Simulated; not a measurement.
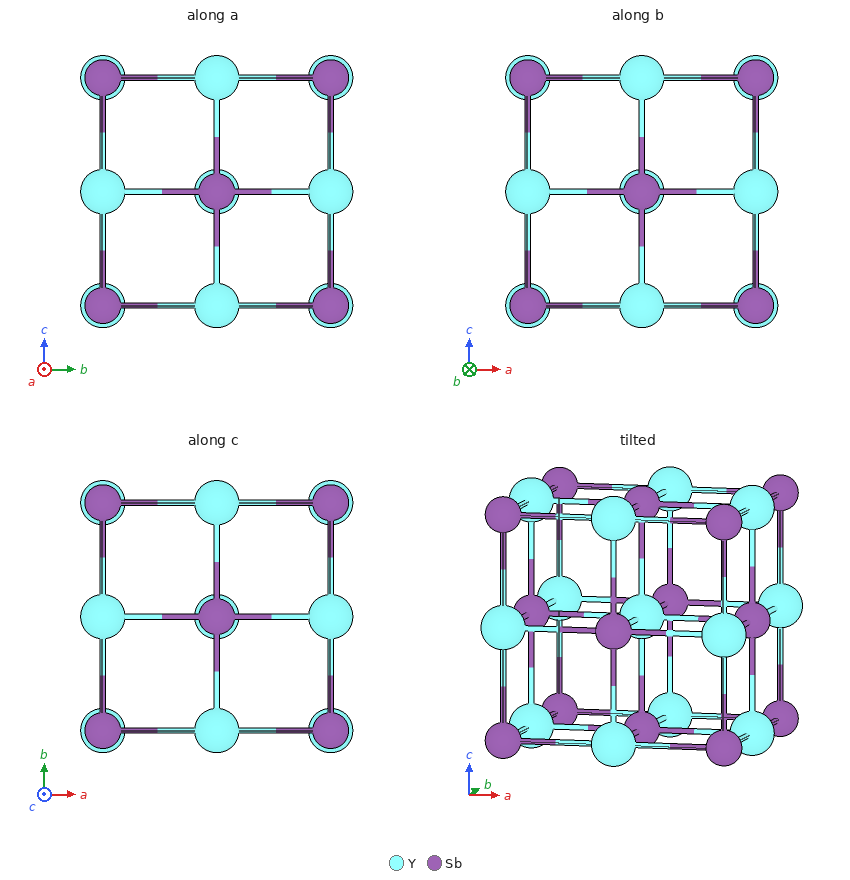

A ball-and-stick rendering, viewed along the a axis, along the b axis, along the c axis and slightly off an axis. The conventional unit cell is outlined; an atom on or near a face, edge or corner is repeated at each equivalent position.

Lattice parameters: a = 6.1123 Å, b = 6.1123 Å, c = 6.1123 Å, α = 90.000°, β = 90.000°, γ = 90.000°.

**Put the structure into a CIF in P1 with every atom of the cell.**

```cif
data_structure
_symmetry_space_group_name_H-M 'P 1'
_symmetry_Int_Tables_number 1
_cell_length_a 6.1123
_cell_length_b 6.1123
_cell_length_c 6.1123
_cell_angle_alpha 90.000
_cell_angle_beta 90.000
_cell_angle_gamma 90.000
_cell_volume 228.36
loop_
_atom_site_label
_atom_site_type_symbol
_atom_site_fract_x
_atom_site_fract_y
_atom_site_fract_z
_atom_site_occupancy
Y1 Y 0.0000 0.5000 0.0000 1
Sb1 Sb 0.0000 0.0000 0.0000 1
Y2 Y 0.0000 0.0000 0.5000 1
Sb2 Sb 0.0000 0.5000 0.5000 1
Y3 Y 0.5000 0.5000 0.5000 1
Sb3 Sb 0.5000 0.0000 0.5000 1
Y4 Y 0.5000 0.0000 0.0000 1
Sb4 Sb 0.5000 0.5000 0.0000 1
```

The structure comes from a structure type filled with these elements by a generator (whether the compound takes this form wasn't checked). Relaxation method: DFT, PBEsol, plane waves, PAW.

Cost: the PBEsol relaxation behind this (8 atoms in its input) took 9 min of wall time on 2 threads of Arm Neoverse V1, with a peak memory of 0.8 GiB. The command was `dft run input.yaml --threads 2 --pin off --max-ram 2211MiB --backend cpu --events-out ev --progress --plain --runs-dir out`. The host was shared with other jobs. The program was a development build.
